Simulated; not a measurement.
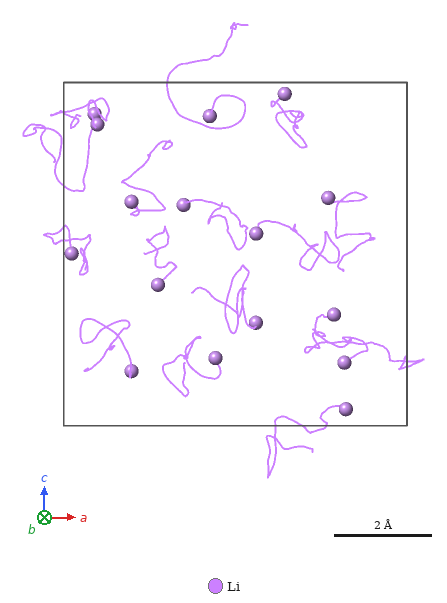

A Born-Oppenheimer molecular dynamics run of a 16-atom cell of Li, 400 fs long. It starts from the last geometry of an earlier run, with fresh velocities. Lines trace each atom's path, in the colour of its element; spheres stand at the starting positions. Seen along the b axis in the simulation cell.

Computed with an electronic-structure code, DFT PBE-D3(BJ), scalar-relativistic, plane waves, PAW. Settings: plane-wave cutoff 420 eV; k-point mesh 2 × 2 × 2; Fermi-Dirac smearing 0.16 eV; volume 1.05 times that of the reference cell; Langevin thermostat (NVT); set temperature 1440 K, then to 300 K over 300 steps, then to 300 K over 100 steps; time step 1 fs; friction 0.02 per fs.

Question: What do the traces tell about the motion?

Answer: Root-mean-square distances from the starting positions over the second half, with the common drift of all atoms taken out: Li 1.40 Å. Against the typical shortest distance between atoms in the first frame, about 2.3 Å these are large excursions, but over 400 fs one can't yet tell strong vibration from the start of diffusion. 2 of the 16 free atoms end more than three quarters of that spacing from the start.

Limits of the set-up: the k-point mesh may be coarse for a cell with partly filled bands.

The run took 19 min on 1 thread of Arm Neoverse V2, with other jobs on the host, peak memory 0.56 GiB.
